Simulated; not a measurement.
## Two runs on MgO

System: MgO (F-43m, 2 atoms in the cell).
Method of run 1: Kohn-Sham DFT of a periodic cell, PBE, NC, no spin polarisation.

The structure was built on a prototype by a generator; it need not be a known phase. Text and figures count atoms from 1; the logs count them from 0 in places.

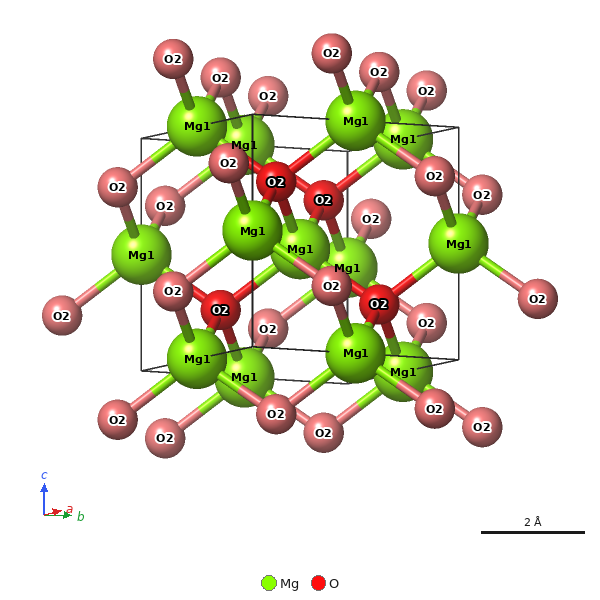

Fig. 1: The input geometry (ball-and-stick view of the cell 4 times as large as that of the calculation, set on its symmetry axes, seen at an oblique angle; neighbours outside the cell are drawn fainter; atoms are numbered from 1 in the order of the input).

Input file, run 1:
```yaml
crystal:
  lattice:
    - [0.0, 2.2749918549, 2.2749918549]
    - [2.2749918549, 0.0, 2.2749918549]
    - [2.2749918549, 2.2749918549, 0.0]
  atoms:
    - { symbol: Mg, position: [0.5, 0.5, 0.5] }
    - { symbol: O, position: [0.75, 0.75, 0.75] }
hamiltonian:
  xc: pbe
  pseudopotentials: { kind: nc }
kpoints:
  mp_grid: { grid: [10, 10, 10] }
scf:
  occupations: { method: fermi_dirac, width: 0.05 }
output:
  forces: true
  stress: true
  eigenvalues: true
```

Command:
```bash
dft run input.yaml --threads 2 --pin off --max-ram 5632MiB --backend cpu --events-out ev --progress --plain --runs-dir out
```

Hardware: 2 threads of Intel Xeon @ 2.70GHz, 189 GiB of memory available, shared host.

Output, shortened to warnings, some set-up lines, iterations and results (run 1):
```
Basis set: ecut = 1240 eV, 2277 PW (Γ), exchange–correlation on 80×80×80 points (8 copies of the dense FFT grid, shifted against one another)
Symmetry: 24 space group operations
k-points: 47 of 1000 (time reversal used)
Initial density: superposition of atomic densities (chi_scale 0.1, normalization cell, long waves kept (reshape's long-wave potential 0.00 eV rms))
[...]
SCF iter   1: F=—  HF=-2083.666625 eV  |F-HF|=—  |Δ(HF+E_count)|=         —  Δρ=9.08e-2  dr2=1.26e0  ethr=3.10e-3  ⟨swp⟩=6.1  Hψ=3961  notcnv=0
SCF iter   2: F=—  HF=-2083.211061 eV  |F-HF|=—  |Δ(HF+E_count)|=   4.56e-1  Δρ=3.87e-2  dr2=1.83e-1  ethr=3.10e-3  ⟨swp⟩=2.9  Hψ=1693  notcnv=0
SCF iter   3: F=—  HF=-2083.189176 eV  |F-HF|=—  |Δ(HF+E_count)|=   2.19e-2  Δρ=2.17e-2  dr2=9.57e-2  ethr=1.14e-3  ⟨swp⟩=4.0  Hψ=1275  notcnv=0
SCF iter   4: F=—  HF=-2083.169746 eV  |F-HF|=—  |Δ(HF+E_count)|=   1.94e-2  Δρ=6.47e-3  dr2=2.67e-3  ethr=5.98e-4  ⟨swp⟩=2.0  Hψ=946  notcnv=0
SCF iter   5: F=—  HF=-2083.170481 eV  |F-HF|=—  |Δ(HF+E_count)|=   7.35e-4  Δρ=4.32e-4  dr2=1.61e-5  ethr=1.67e-5  ⟨swp⟩=2.6  Hψ=1139  notcnv=0
SCF iter   6: F=—  HF=-2083.170371 eV  |F-HF|=—  |Δ(HF+E_count)|=   1.10e-4  Δρ=7.98e-5  dr2=6.23e-7  ethr=1.01e-7  ⟨swp⟩=2.1  Hψ=784  notcnv=0
SCF iter   7: F=-2083.170372 eV  HF=-2083.170372 eV  |F-HF|=2.50e-9  |Δ(HF+E_count)|=   1.00e-6  Δρ=9.62e-6  dr2=2.06e-8  ethr=6.25e-10  ⟨swp⟩=6.7  Hψ=2880  notcnv=0
SCF 1 converged in 7 iterations: F = -2083.170372 eV  dr2 = 2.06e-8
SCF converged after 7 iterations
Free energy (F): -2083.170372 eV
Harris-Foulkes:  -2083.170372 eV  (|F-HF|=2.50e-9)
Internal energy: -2083.170372 eV  (E = F + TS)
E sigma→0 (E₀):  -2083.170372 eV
Fermi energy:    6.648825 eV
--- Per-component energies (eV) ---
  E_band       = -335.353249
  E_kinetic    = 1248.707306
  E_local      = -1926.296707  (includes V_loc(G=0)·N_el)
  E_nonlocal   = -596.352955
  E_hartree    = 676.466542
  E_xc         = -346.736187
  E_vxc        = -414.344543  (∫ρ·V_xc dr)
  E_ewald      = -1138.958371
  E_smearing   = -0.000000  (= −TS)
  E_closure    = 0.000000  (closes the sum)
  Σ components = -2083.170372   (vs F -2083.170372, Δ=0.00e0)
--- Forces (eV/Å), atoms counted from 1 ---
  atom   1  Mg     0.00000000    -0.00000000     0.00000000
  atom   2  O     -0.00000000     0.00000000    -0.00000000
  max |Σ_I F_I| component: 3.87e-16 eV/Å
--- Stress (GPa, compression-positive) ---
        5.170770       0.000000      -0.000000
        0.000000       5.170770       0.000000
       -0.000000       0.000000       5.170770
  P = ⅓ Tr σ = 5.1708 GPa (51.708 kbar)
```

For run 2 the input was changed thus:
```diff
-  xc: pbe
-  pseudopotentials: { kind: nc }
+  xc: pbesol
+  pseudopotentials: { kind: paw }
```

How does run 2 compare with run 1?

The total energies belong to different models, so their difference says nothing on which is more stable or more accurate. The gap on the mesh goes from 3.71 to 3.58 eV. The pressure goes from 5.17 to 2.04 GPa. The functional changes from PBE to PBEsol. The SCF takes 6 iterations against 7. The default cutoff goes from 1240 to 420 eV with the change. The plane waves at Γ go from 2277 to 459. The two runs start from different initial densities, which also moves the count.

Output, shortened to warnings, some set-up lines, iterations and results (run 2):
```
Basis set: ecut = 420 eV, 459 PW (Γ), exchange–correlation on 48×48×48 points (8 copies of the dense FFT grid, shifted against one another)
Symmetry: 24 space group operations
k-points: 47 of 1000 (time reversal used)
Initial density: superposition of atomic densities (neutral atoms: chi_scale 0, normalization atom), corrected by the library's trained network
[...]
SCF iter   1: F=—  HF=-2475.577867 eV  |F-HF|=—  |Δ(HF+E_count)|=         —  Δρ=1.42e-2  dr2=4.13e-2  ethr=1.77e-3  ⟨swp⟩=5.9  Hψ=3442  notcnv=0
SCF iter   2: F=—  HF=-2475.567365 eV  |F-HF|=—  |Δ(HF+E_count)|=   1.05e-2  Δρ=3.88e-3  dr2=3.83e-3  ethr=2.58e-4  ⟨swp⟩=2.0  Hψ=1109  notcnv=0
SCF iter   3: F=—  HF=-2475.566478 eV  |F-HF|=—  |Δ(HF+E_count)|=   8.87e-4  Δρ=6.07e-4  dr2=5.16e-5  ethr=2.39e-5  ⟨swp⟩=2.0  Hψ=694  notcnv=0
SCF iter   4: F=—  HF=-2475.566495 eV  |F-HF|=—  |Δ(HF+E_count)|=   1.67e-5  Δρ=1.10e-4  dr2=1.05e-6  ethr=3.22e-7  ⟨swp⟩=2.6  Hψ=930  notcnv=0
SCF iter   5: F=-2475.566494 eV  HF=-2475.566494 eV  |F-HF|=6.86e-8  |Δ(HF+E_count)|=   1.03e-6  Δρ=2.90e-5  dr2=7.56e-8  ethr=6.58e-9  ⟨swp⟩=2.0  Hψ=812  notcnv=0
SCF iter   6: F=-2475.566494 eV  HF=-2475.566494 eV  |F-HF|=5.06e-10  |Δ(HF+E_count)|=   2.53e-8  Δρ=3.67e-6  dr2=1.81e-9  ethr=4.72e-10  ⟨swp⟩=2.7  Hψ=2083  notcnv=0
SCF 1 converged in 6 iterations: F = -2475.566494 eV  dr2 = 1.81e-9
SCF converged after 6 iterations
Free energy (F): -2475.566494 eV
Harris-Foulkes:  -2475.566494 eV  (|F-HF|=5.06e-10)
Internal energy: -2475.566494 eV  (E = F + TS)
E sigma→0 (E₀):  -2475.566494 eV
Fermi energy:    6.527490 eV
--- Per-component energies (eV) ---
  E_band       = -333.353266
  E_kinetic    = 253.654606
  E_local      = -1859.345205  (includes V_loc(G=0)·N_el)
  E_nonlocal   = 144.070052
  E_hartree    = 660.900116
  E_xc         = -103.148366
  E_vxc        = -132.846409  (∫ρ·V_xc dr)
  E_paw        = -432.835951  (= ΣΔE_a)
  E_vpaw       = -60.688002  (= ΣTr[D̂ρ^β])
  E_aug_tail   = 0.002475  (compensation charges beyond the density's cutoff)
  E_ewald      = -1138.958371
  E_core_change = 0.094150  (= ΣΔE_core)
  E_smearing   = -0.000000  (= −TS)
  E_closure    = 0.000000  (closes the sum)
  Σ components = -2475.566494   (vs F -2475.566494, Δ=0.00e0)
--- Forces (eV/Å), atoms counted from 1 ---
  atom   1  Mg     0.00000000    -0.00000000     0.00000000
  atom   2  O     -0.00000000     0.00000000     0.00000000
  max |Σ_I F_I| component: 3.05e-16 eV/Å
--- Stress (GPa, compression-positive) ---
        2.038347       0.000000      -0.000000
       -0.000000       2.038347       0.000000
       -0.000000       0.000000       2.038347
  P = ⅓ Tr σ = 2.0383 GPa (20.383 kbar)
```

The two runs side by side:

| quantity | run 1 | run 2 |
| --- | --- | --- |
| outcome | converged | converged |
| free energy per atom (eV) | −1041.5852 | −1237.7832 |
| gap on the mesh (eV) | 3.71 | 3.58 |
| pressure (GPa) | 5.17 | 2.04 |
| largest force (eV/Å) | 0.000 | 0.000 |
| SCF iterations | 7 | 6 |
| irreducible k-points | 47 | 47 |
| plane waves at Γ | 2277 | 459 |
| wall time (shared host) | 2.3 s | 0.92 s |

For run 1: The cell is under a pressure of 5.2 GPa at this level, so it is not at its volume of zero pressure.
